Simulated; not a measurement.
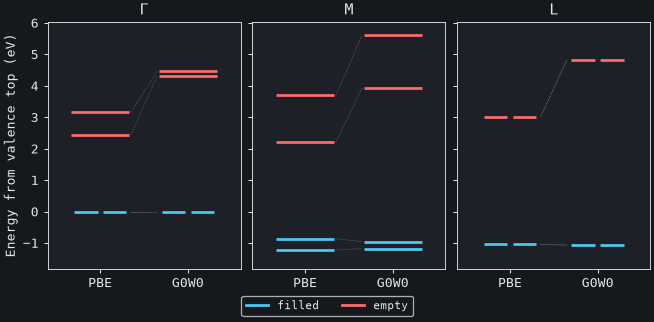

Levels at Γ, M and L in PBE and in G0W0, each set counted from its own valence top.

System: NiAs-type CaSe, space group P6_3/mmc (No. 194), 4 atoms in the cell, relaxed with r2SCAN; a = 4.132 Å, c = 7.163 Å (hexagonal axes). Starting point: PBE, built-in PAW set, no spin polarisation, no spin-orbit coupling, 6×6×2 k mesh, 420 eV cutoff, fixed occupations. Many-body step: G0W0 with empty bands 316, screening cutoff 120 eV and frequency treatment contour deformation.

### By how much does the gap open?

Over the k points that were corrected, the smallest gap goes from 2.20 eV in PBE (Γ to M) to 3.93 eV in G0W0 (Γ to M), a change of +1.73 eV (+79 %).

### Is the correction a rigid shift of the empty levels?

Counted from the valence top, the lowest empty level moves by +1.89 eV at Γ, +1.73 eV at M and +1.81 eV at L; over the 8 points that were corrected the shifts run from +1.73 to +2.01 eV: a spread of 0.28 eV on a mean of 1.85 eV, so one scissor shift describes this level only roughly. Only two empty levels a point were corrected, so a higher one could drop under them. The top filled level also moves against the valence top, by −0.09 eV at M.

### What are the quasiparticle weights at the band edges?

The quasiparticle weight (renormalisation factor) lies between 0.76 and 0.79 for the top filled and first empty levels.

| k point | PBE direct gap (eV) | G0W0 direct gap (eV) |
| --- | --- | --- |
| Γ | 2.43 | 4.32 |
| M | 3.07 | 4.88 |
| L | 4.06 | 5.90 |

The k mesh is coarse (spacing up to 0.44 Å⁻¹), so the values aren't converged. Spin-orbit coupling is left out, which matters for Se. The usual form of CaSe is rocksalt. Bands, cutoffs and mesh are finite, so these values aren't at the basis limit.

Timing: the run behind this (4 atoms in its input) took 3.8 min of wall time on 2 threads of Arm Neoverse V1, with a peak memory of 0.74 GiB. Command: `dft run input.yaml --threads 2 --pin off --max-ram 2211MiB --backend cpu --events-out ev --progress --plain --runs-dir out`. The host was shared, and the program was a development build.
